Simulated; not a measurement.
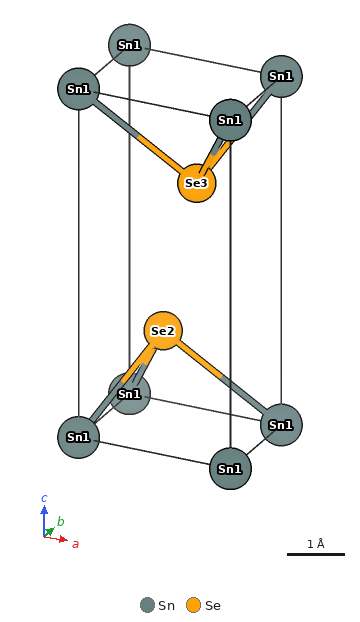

The structure (ball-and-stick view of the cell of the calculation, seen slightly off an axis; atoms are numbered from 1 in the order of the input). Near neighbours in the crystal (not all of them lie inside the picture): Sn has 6 Se at 2.69 Å; Se has 3 Sn at 2.69 Å.

Band-structure calculation of SnSe2

- system: SnSe2 (P-3m1, 3 atoms in the cell)
- method: DFT, PBE, plane waves, PAW, no spin polarisation

The structure was built on a prototype by a generator. The geometry comes from this level: r2scan-rvv10 (a point of a series of strains). It belongs to a series of runs on one base structure; here: epitaxial_xy strain -2.0%. Figures and captions count atoms from 1; the log counts them from 0 in places.

## Output
```
scf.n_extra_bands = 4 over 23 filled bands (N_el = 46.0): the run solves 27 bands
Engine: dft, x86_64-unknown-linux-gnu
Pseudopotentials: kind: paw
Pseudopotential: Sn, paw, valence charge 14, recommended cutoff 420 eV (normal), Sn.paw
Pseudopotential: Se, paw, valence charge 16, recommended cutoff 420 eV (normal), Se.paw
Functional definition: PBE
  parameter kappa = 0.804
  parameter beta = 0.06672455060314922
  exchange = pbe_x(kappa = kappa, mu = beta*pi^2/3)
  correlation = pbe_c(beta = beta)
Crystal: 3 atoms, lattice volume = 77.154 Å³
Basis set: ecut = 420 eV, 1533 PW (Γ), exchange–correlation on 54×54×90 points (8 copies of the dense FFT grid, shifted against one another)
Bands: 27, of which v1, the nominal top of the filled ones, is band 23 counted from 1 (22 counted from 0)
Symmetry: 12 space group operations
Space group: P-3m1 (ITA 164), of the structure as read, at distance tolerance 4.3e-5 Å
k-points: 69 of 576
Non-local potential: Sn, projectors of the file, l = 0: 2, l = 1: 2, l = 2: 2, l = 3: 2
Non-local potential: Se, projectors of the file, l = 0: 2, l = 1: 2, l = 2: 3, l = 3: 1
PAW form: soft (Blöchl's): semilocal exchange-correlation on the pseudo side does not see the compensation charge
PAW one-centre angular grid: Sn, 590 points (default); XC on 64 Gauss nodes
PAW one-centre angular grid: Se, 590 points (default); XC on 64 Gauss nodes
Initial density: superposition of atomic densities (neutral atoms: chi_scale 0, normalization atom), corrected by the library's trained network
Initial wavefunctions: pseudopotential atomic-orbital guess
Functional: x = pbe(κ = 0.804, μ = 0.2195149727645171), c = pbe(β = 0.06672455060314922)
SCF iter   1: F=—  HF=-16963.293751 eV  |F-HF|=—  |Δ(HF+E_count)|=         —  Δρ=1.45e-3  dr2=1.97e-3  ethr=1.77e-3  ⟨swp⟩=6.4  Hψ=8199  notcnv=0
preconditioner: auto → Resta (q_TF=auto, 2.503 Å⁻¹)  ε∞=2.9  [insulator: Δε(μ)=0.608 eV  Ē_g=15.686 eV  σ=0.020 eV  W_gap=1.00  n_scr=22 (ndim 8)  ℏωp=21.6 eV  f_vac=0.078  D(μ)=0.00/eV (n_scr^D=0)  ε∞_Penn≈2.9]
SCF iter   2: F=—  HF=-16963.292640 eV  |F-HF|=—  |Δ(HF+E_count)|=   1.11e-3  Δρ=6.91e-4  dr2=2.21e-4  ethr=4.28e-6  ⟨swp⟩=2.0  Hψ=4113  notcnv=0
SCF iter   3: F=—  HF=-16963.292756 eV  |F-HF|=—  |Δ(HF+E_count)|=   1.16e-4  Δρ=3.32e-4  dr2=4.63e-5  ethr=4.80e-7  ⟨swp⟩=2.0  Hψ=3450  notcnv=0
SCF iter   4: F=—  HF=-16963.292796 eV  |F-HF|=—  |Δ(HF+E_count)|=   4.07e-5  Δρ=8.94e-5  dr2=4.34e-6  ethr=1.01e-7  ⟨swp⟩=2.0  Hψ=2300  notcnv=0
SCF iter   5: F=—  HF=-16963.292800 eV  |F-HF|=—  |Δ(HF+E_count)|=   3.54e-6  Δρ=1.70e-5  dr2=2.79e-7  ethr=9.43e-9  ⟨swp⟩=2.0  Hψ=2428  notcnv=0
SCF iter   6: F=-16963.292800 eV  HF=-16963.292800 eV  |F-HF|=4.46e-8  |Δ(HF+E_count)|=   3.14e-7  Δρ=6.05e-6  dr2=3.93e-8  ethr=2.17e-10  ⟨swp⟩=9.7  Hψ=14545  notcnv=0
SCF 1 converged in 6 iterations: F = -16963.292800 eV  dr2 = 3.93e-8
  greatest PAW one-centre occupation: 1.000 electrons in one spin orbital (limit 2), on the Se atom at site 2 (counted from 0), in its partial waves of l = 2
NSCF: frozen V_eff on 8 k-points
SCF converged after 6 iterations
Free energy (F): -16963.292800 eV
Harris-Foulkes:  -16963.292800 eV  (|F-HF|=4.46e-8)
Internal energy: -16963.292800 eV  (E = F + TS)
E sigma→0 (E₀):  -16963.292800 eV
Fermi energy:    8.491442 eV
--- Per-component energies (eV) ---
  E_band       = -857.456962
  E_kinetic    = 426.136156
  E_local      = -6092.243896  (includes V_loc(G=0)·N_el)
  E_nonlocal   = -1222.403265
  E_hartree    = 3124.001148
  E_xc         = -590.348382
  E_vxc        = -292.034524  (∫ρ·V_xc dr)
  E_paw        = -7963.808235  (= ΣΔE_a)
  E_vpaw       = 75.091000  (= ΣTr[D̂ρ^β])
  E_aug_tail   = -0.001192  (compensation charges beyond the density's cutoff)
  E_ewald      = -4644.625134
  E_smearing   = -0.000000  (= −TS)
  E_closure    = 0.000000  (closes the sum)
  Σ components = -16963.292800   (vs F -16963.292800, Δ=0.00e0)
--- Forces (eV/Å), atoms counted from 1 ---
  atom   1  Sn     0.00000000    -0.00000000     0.00000000
  atom   2  Se     0.00000000    -0.00000000     0.27350972
  atom   3  Se    -0.00000000     0.00000000    -0.27350972
  max |Σ_I F_I| component: 5.55e-17 eV/Å
--- Stress (GPa, compression-positive) ---
        5.533717       0.000000       0.000000
       -0.000000       5.533717      -0.000000
        0.000000      -0.000000       3.218562
  P = ⅓ Tr σ = 4.7620 GPa (47.620 kbar)
--- Band table (eV; the first three rows and the last of 69) ---
  k-point 0: bands = ["-38.6819", "-38.6819", "-38.6819", "-38.6819", "-38.6686", "-38.6686", "-38.6681", "-38.6681", "-38.6625", "-38.6622", "-13.1276", "-13.1276", "-13.0811", "-13.0681", "-13.0681", "-5.8428", "-4.2195", "1.7983", "7.6861", "7.6861", "7.7354", "7.9737", "7.9737", "9.3762", "11.4304", "12.9553", "12.9553"]
  k-point 1: bands = ["-38.6819", "-38.6819", "-38.6819", "-38.6819", "-38.6685", "-38.6685", "-38.6682", "-38.6682", "-38.6624", "-38.6623", "-13.1276", "-13.1276", "-13.0811", "-13.0681", "-13.0681", "-5.7701", "-4.3686", "2.1769", "6.6615", "7.6344", "7.6344", "8.0500", "8.0500", "10.2380", "11.4186", "12.8422", "12.8422"]
  k-point 2: bands = ["-38.6819", "-38.6819", "-38.6819", "-38.6819", "-38.6684", "-38.6684", "-38.6683", "-38.6683", "-38.6624", "-38.6623", "-13.1276", "-13.1276", "-13.0810", "-13.0681", "-13.0681", "-5.6825", "-4.5283", "2.6545", "5.8027", "7.5971", "7.5971", "8.1126", "8.1126", "10.8377", "11.3471", "12.7342", "12.7342"]
  k-point 68: bands = ["-38.6815", "-38.6815", "-38.6814", "-38.6814", "-38.6685", "-38.6685", "-38.6685", "-38.6684", "-38.6619", "-38.6619", "-13.1420", "-13.1420", "-13.0719", "-13.0719", "-13.0440", "-3.6836", "-3.6836", "0.8581", "3.9614", "3.9614", "4.3869", "7.5475", "7.5475", "10.3884", "12.5087", "12.5087", "14.1368"]
```

## File bands.tsv
```
# k_distance	band_0	band_1	band_2	band_3	band_4	band_5	band_6	band_7	band_8	band_9	band_10	band_11	band_12	band_13	band_14	band_15	band_16	band_17	band_18	band_19	band_20	band_21	band_22	band_23	band_24	band_25	band_26
# fermi_ev = 8.491442
# lock_threshold_ev = 1e-6
# [0, 0, 0] at k_distance = 0.000000
# [0.5, 0, 0] at k_distance = 0.967709
# [0.3333333333, 0.3333333333, 0] at k_distance = 1.526416
# [0, 0, 0.5] at k_distance = 2.748777
# [0.5, 0, 0.5] at k_distance = 3.716486
# [0.3333333333, 0.3333333333, 0.5] at k_distance = 4.275193
# [0, 0.130208, -0.161458] at k_distance = 5.395070
# [0, 0.46875, 0.369792] at k_distance = 6.235617
# levels_relative_to = fermi_ev
# free_energy_ev = -16963.292800
# largest_residual_norms_ev = 2.236e-4 4.452e-4 3.100e-4 6.121e-4 1.979e-4 5.221e-4 2.870e-4 3.391e-4 6.535e-4 3.136e-4 7.005e-4 1.193e-3 9.565e-4 6.960e-4 1.246e-3 9.682e-4 8.168e-4 1.305e-3 1.627e-3 2.083e-3 2.305e-3 1.157e-3 1.602e-3 1.385e-3 1.477e-3 1.258e-3 1.623e-3
0.000000	-47.173381	-47.173381	-47.173337	-47.173337	-47.160016	-47.160016	-47.159547	-47.159547	-47.153906	-47.153658	-21.619006	-21.619006	-21.572559	-21.559527	-21.559527	-14.334266	-12.710991	-6.693162	-0.805323	-0.805323	-0.756027	-0.517721	-0.517721	0.884715	2.938935	4.463881	4.463881
0.967709	-47.173371	-47.173256	-47.172608	-47.172606	-47.160170	-47.160065	-47.159833	-47.159604	-47.153428	-47.153349	-21.677327	-21.590283	-21.588465	-21.539519	-21.532240	-12.639171	-12.129707	-7.513065	-4.916401	-3.412542	-2.768576	-1.737994	-0.630112	0.813630	3.435920	4.926475	5.025957
1.526416	-47.173001	-47.172876	-47.172876	-47.172874	-47.160257	-47.159943	-47.159943	-47.159593	-47.153345	-47.153345	-21.633385	-21.633385	-21.563287	-21.563287	-21.535468	-12.186083	-12.186083	-7.691365	-4.071323	-4.071323	-3.779622	-2.001333	-2.001333	0.854537	5.793346	5.793346	6.881253
2.748777	-47.173364	-47.173364	-47.173352	-47.173352	-47.159858	-47.159858	-47.159702	-47.159702	-47.153807	-47.153749	-21.618998	-21.618998	-21.572438	-21.559529	-21.559529	-14.173919	-13.019750	-5.836935	-2.688748	-0.894358	-0.894358	-0.378858	-0.378858	2.346280	2.855685	4.242753	4.242753
3.716486	-47.173343	-47.173286	-47.172642	-47.172573	-47.160057	-47.159967	-47.159832	-47.159831	-47.153386	-47.153374	-21.677490	-21.590349	-21.588482	-21.539517	-21.532162	-12.550246	-12.204504	-7.635678	-5.307863	-2.614112	-2.564048	-1.268202	-0.977402	0.286884	3.678592	4.297514	5.234389
4.275193	-47.172955	-47.172918	-47.172876	-47.172876	-47.159991	-47.159954	-47.159954	-47.159862	-47.153335	-47.153335	-21.633488	-21.633488	-21.563304	-21.563304	-21.535402	-12.175016	-12.175016	-7.633316	-4.530075	-4.530075	-4.104513	-0.943972	-0.943972	1.896941	4.017302	4.017302	5.645364
5.395070	-47.173366	-47.173335	-47.173251	-47.173226	-47.160009	-47.159983	-47.159623	-47.159596	-47.153819	-47.153619	-21.626476	-21.611170	-21.567887	-21.564466	-21.559436	-14.126711	-12.655710	-6.481746	-2.378131	-1.675856	-1.402223	-0.715248	-0.292181	2.122327	3.460012	4.411818	4.643839
6.235617	-47.173352	-47.173278	-47.172647	-47.172582	-47.160090	-47.159929	-47.159927	-47.159733	-47.153403	-47.153366	-21.676834	-21.590108	-21.588524	-21.539957	-21.532568	-12.602368	-12.184583	-7.604750	-5.195809	-2.701873	-2.628052	-1.318067	-0.919826	0.237506	3.839799	4.512523	5.306841
```

## File rho_z.tsv
```
# z_ang	rho[e/angstrom^3]
# format = dft-planar-average/11
# lattice	3.748646334	0.000000000	0.000000000
# lattice	-1.874323167	3.246422955	0.000000000
# lattice	0.000000000	0.000000000	6.339837513
# sites	3
# site	50	0.000000000	0.000000000	0.000000000
# site	34	0.000000000	2.164281970	1.601121247
# site	34	1.874323167	1.082140985	4.738716267
0.000000	1.100645e0
0.140885	1.023451e0
0.281771	8.343999e-1
0.422656	6.235598e-1
0.563541	4.635070e-1
0.704426	3.764572e-1
0.845312	3.538345e-1
0.986197	3.981960e-1
1.127082	5.439372e-1
1.267968	8.466590e-1
1.408853	1.278965e0
1.549738	1.599127e0
1.690623	1.527710e0
1.831509	1.120148e0
1.972394	6.850489e-1
2.113279	4.010701e-1
2.254164	2.516075e-1
2.395050	1.727695e-1
2.535935	1.236206e-1
2.676820	8.769671e-2
2.817706	6.322720e-2
2.958591	4.823234e-2
3.099476	4.120571e-2
3.240361	4.120571e-2
3.381247	4.823234e-2
3.522132	6.322720e-2
3.663017	8.769671e-2
3.803903	1.236206e-1
3.944788	1.727695e-1
4.085673	2.516075e-1
4.226558	4.010701e-1
4.367444	6.850489e-1
4.508329	1.120148e0
4.649214	1.527710e0
4.790099	1.599127e0
4.930985	1.278965e0
5.071870	8.466590e-1
5.212755	5.439372e-1
5.353641	3.981960e-1
5.494526	3.538345e-1
5.635411	3.764572e-1
5.776296	4.635070e-1
5.917182	6.235598e-1
6.058067	8.343999e-1
6.198952	1.023451e0
```

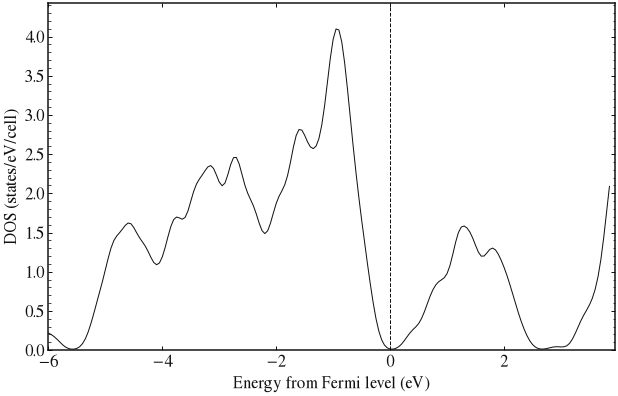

Density of states (the curve is built from the levels of the k mesh with Gaussians 0.3 eV wide, which also blur the band edges), with energies from the Fermi level. Small ripples come from the finite k-point mesh.

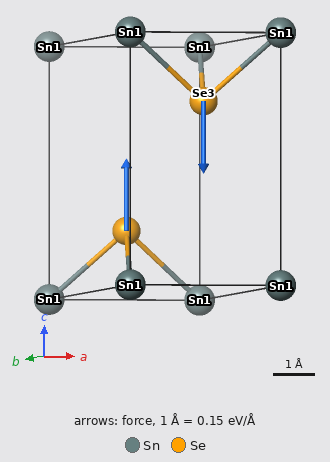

Forces on the atoms as blue arrows (ball-and-stick view of the cell of the calculation, seen at an oblique angle; atoms are numbered from 1 in the order of the input). The largest act on Se2, Se3 (0.27 eV/Å). The geometry is not a stationary point of this energy.

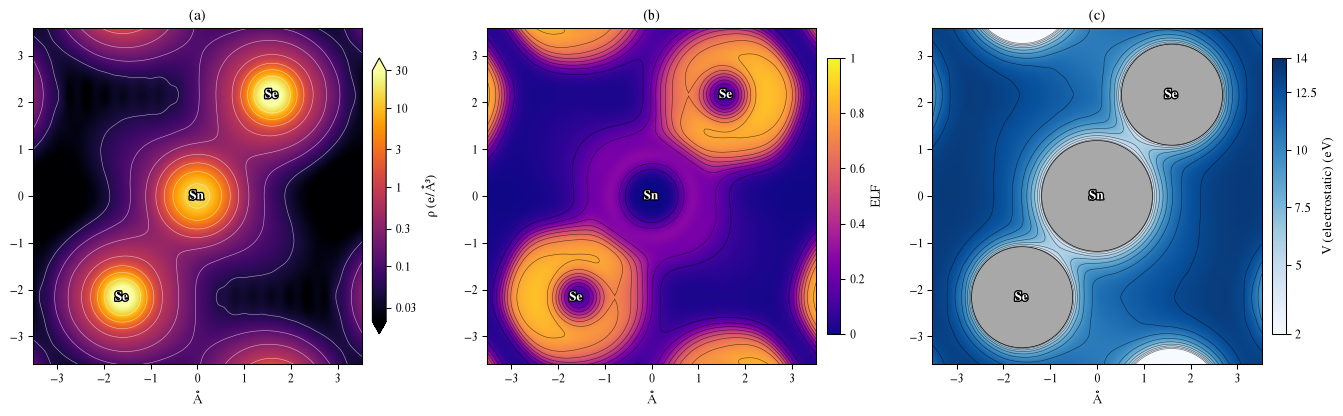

(a) valence charge density (pseudo); (b) electron localisation function; (c) electrostatic potential energy of an electron on the (110) plane of the conventional cell. Grey discs, where drawn, cover atomic cores. The plane passes through Sn and Se nuclei. Sn–Se (2.69 Å): ρ is about 0.4 e/Å³ halfway; the ELF is about 0.60 at the midpoint. Away from the nuclei the density in this plane falls to 0.008 e/Å³ at its lowest. Outside the cores the potential energy rises away from the atoms and is highest about 2.5 Å from the nearest atoms; outside the discs it spans about 11 eV, and its zero is arbitrary. The plotted fields are those of the smooth pseudo-waves, so they aren't physical inside the PAW spheres.

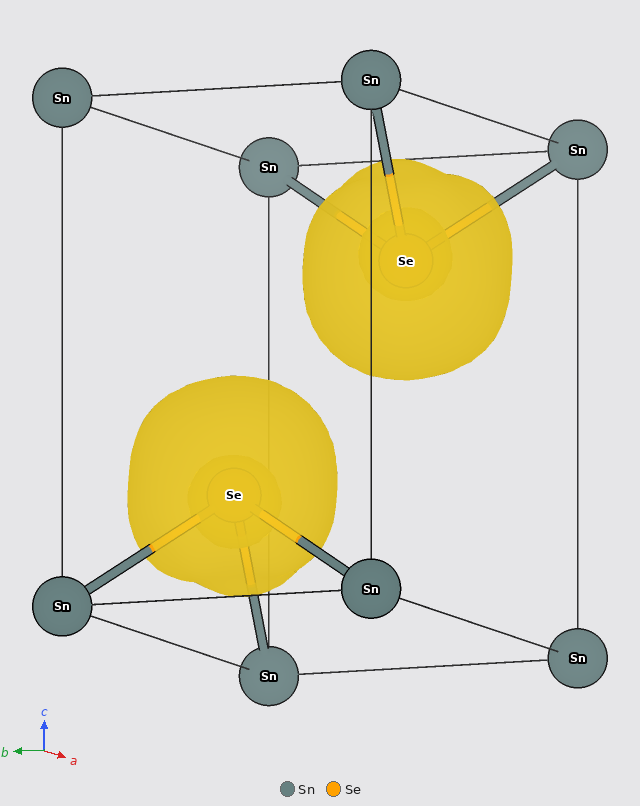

Isosurface of the electron localisation function at 0.65 (yellow), seen at an oblique angle. Only the valence region is drawn (cores and ρ < 0.01 e/Å³ removed). Sticks mark near contacts. The outline is the cell set on symmetry axes. Profiles from the grid: Sn–Se (2.69 Å): the ELF is about 0.60 at the midpoint.

The run was set up as follows.

## The input
```yaml
crystal:
  lattice:
    - [3.7486463338, 0.0, 0.0]
    - [-1.8743231669, 3.2464229549, 0.0]
    - [0.0, 0.0, 6.3398375134]
  atoms:
    - { symbol: Sn, position: [0.0, 0.0, 0.0] }
    - { symbol: Se, position: [0.3333333333, 0.6666666667, 0.2525492559] }
    - { symbol: Se, position: [0.6666666667, 0.3333333333, 0.7474507441] }
kpoints:
  mp_grid: { grid: [12, 12, 4] }
  band_path:
    path:
      - [0.0, 0.0, 0.0]
      - [0.5, 0.0, 0.0]
      - [0.3333333333, 0.3333333333, 0.0]
      - [0.0, 0.0, 0.5]
      - [0.5, 0.0, 0.5]
      - [0.3333333333, 0.3333333333, 0.5]
      - [0.0, 0.130208, -0.161458]
      - [0.0, 0.46875, 0.369792]
    npoints: 1
hamiltonian:
  xc: pbe
scf:
  occupations: { method: fermi_dirac, width: 0.02 }
  n_extra_bands: 4
output:
  forces: true
  stress: true
  eigenvalues: true
  write_density: true
  write_potential: true
  elf: true
  volumetric_format: npy
```

Run as:
```bash
dft run input.yaml --threads 2 --pin off --max-ram 2211MiB --backend cpu --events-out ev --progress --plain --runs-dir out
```

## Results in brief

- outcome: converged
- space group (tolerance 0.01 Å): P-3m1 (164)
- electrons treated: 46
- free energy: −16963.2928 eV
- Fermi energy: 8.491 eV
- band gap: 0.53 eV
- pressure: 4.76 GPa
- largest force (length of the vector): 0.274 eV/Å
- hardware: 2 threads of AMD EPYC (Zen 5), 16 GiB of memory available, shared host
- wall time: 1.4 s (CPU time 2.6 s)
- peak memory: 0.45 GiB
